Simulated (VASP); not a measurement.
System: Ge.

```
Ge
1.0
     2.71029    0.00000    0.00000
     0.00000    2.71029    0.00000
     0.00000    0.00000    2.71029
Ge
1
Direct
  0.50000 0.50000 0.50000
```

Space group Pm-3m; a generated structure, not necessarily the stable one.

The calculation used VASP, Kohn-Sham DFT of a periodic cell, PBE, VASP PAW PBE potentials, recommended.

Question: Predict the valence pseudo-density and electron localisation function between the atoms.

Answer: Ge–Ge (2.71 Å): ρ is about 0.3 e/Å³ halfway; the ELF peaks at about 0.60 between the atoms.

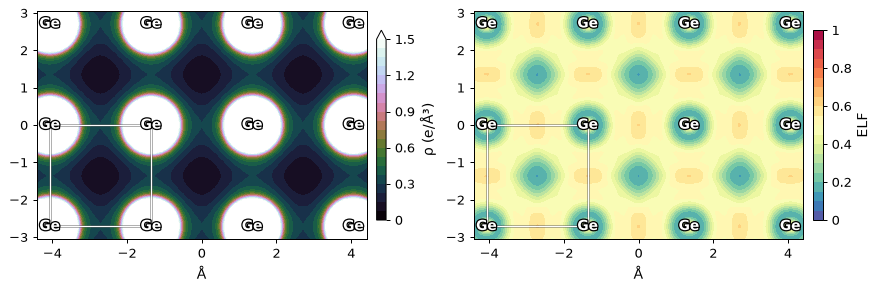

Computed valence pseudo-density and electron localisation function on the (100) plane of the conventional cell, in this order. 

The PBE single point behind this took 22 s of wall time on one MPI rank of Intel Xeon Platinum 8488C (Sapphire Rapids). Launch command: `mpirun -np 1 vasp_std > vasp.out`. The host was shared with other jobs.
